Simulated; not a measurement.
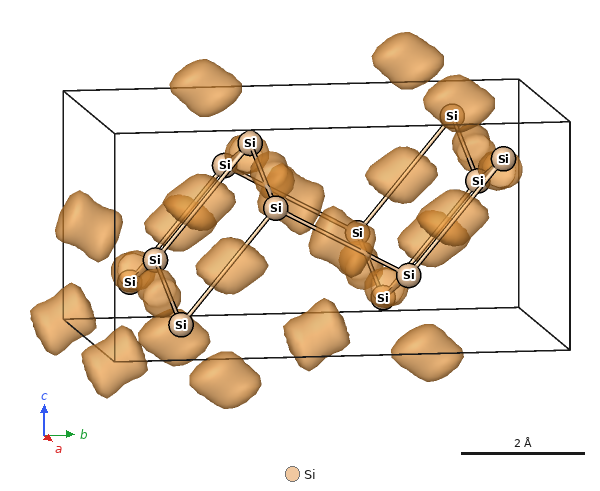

Si. Isosurface of the ELF at 0.8 (orange), seen slightly off an axis. Core shells and regions of very low density are left out. Sticks mark near contacts.

Space group Cmce; built by placing these elements on a known structure type.

The calculation used an electronic-structure code, DFT, PAW plane waves, PBE.

Core electrons are frozen (PAW), and the valence fields are smoothed inside the atomic spheres.

```yaml
crystal:
  lattice:
    - [4.79854, 0.00000, 0.00000]
    - [0.00000, 7.52706, 0.00000]
    - [0.00000, 0.00000, 3.75724]
  atoms:
    - { symbol: Si, position: [0.00000, 0.14598, 0.15491] }
    - { symbol: Si, position: [0.50000, 0.64598, 0.15491] }
    - { symbol: Si, position: [0.00000, 0.35402, 0.65491] }
    - { symbol: Si, position: [0.50000, 0.85402, 0.65491] }
    - { symbol: Si, position: [0.00000, 0.85402, 0.84509] }
    - { symbol: Si, position: [0.50000, 0.35402, 0.84509] }
    - { symbol: Si, position: [0.00000, 0.64598, 0.34509] }
    - { symbol: Si, position: [0.50000, 0.14598, 0.34509] }
```

### Describe the localisation domains.

The surface consists of 20 regions between bonded Si–Si atoms (shared pairs), counted in one cell of 8 atoms. Any copies at cell faces, edges or corners count once.

Values along some short contacts:
Si–Si (2.45 Å): the ELF peaks at about 0.90 between the atoms. Si–Si (2.49 Å): the ELF peaks at about 0.90 between the atoms.

The run behind this (4 atoms in its input) took 40 s of wall time on 2 threads of Arm Neoverse V1, with a peak memory of 0.35 GiB. Command: `dft run input.yaml --threads 2 --pin off --max-ram 2560MiB --backend cpu --events-out ev --progress --plain --runs-dir out`. The host was shared with other jobs. The program was a development build.
